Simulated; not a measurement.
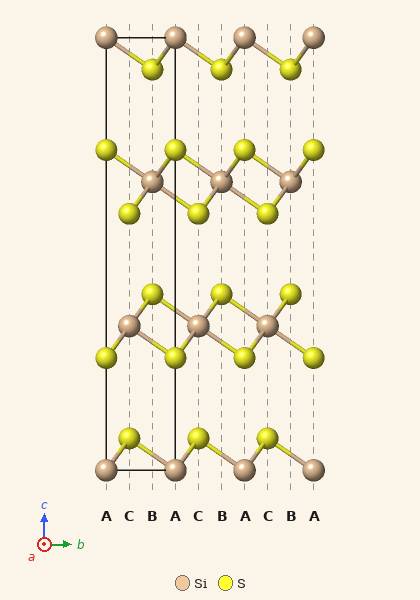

Projection along an edge of the hexagonal mesh, stacking direction c upwards. The dashed lines mark the three columns A (0, 0), B (1/3, 2/3) and C (2/3, 1/3). The sequence starts with the first layer at or above the cell's origin.

SiS2 (space group R-3m, No. 166): the input geometry of an electronic-structure calculation (not necessarily at equilibrium); the starting structure was generated, so it need not be a known form of this composition.

Q: Read off the stacking sequence over one period.

A: Si(A) – S(C) – S(A) – Si(C) – S(B) – S(C) – Si(B) – S(A) – S(B) (nine layers in 17.80 Å).

Q: How are the S layers alone stacked?

A: S layers alone: CABCAB, the cubic close-packed type.

Q: Which positions between or in the S layers do the other atoms fill?

A: Si: three octahedral sites, counted in one hexagonal cell. Three of the six gaps between S layers are empty, 3.31 Å wide.

Q: What short polytype symbol fits?

A: Polytype symbol 3R, the symbol of a layered MX2 polytype (number of slabs in the repeat and lattice).

Heights of the layers:

```csv
layer,atoms (column),height (Å),to next (Å)
1,Si(A),0.00,1.31
2,S(C),1.31,3.31
3,S(A),4.62,1.31
4,Si(C),5.93,1.31
5,S(B),7.24,3.31
6,S(C),10.55,1.31
7,Si(B),11.86,1.31
8,S(A),13.18,3.31
9,S(B),16.48,1.31
```

Cost: the PBE single point behind this (3 atoms in its input) needed 0.85 s on 4 threads of Arm Neoverse N1. Command: `dft run input.yaml --threads 4 --pin off --max-ram 3686MiB --backend cpu --events-out ev --progress --plain --runs-dir out`. The host was shared, and the program was a development build.
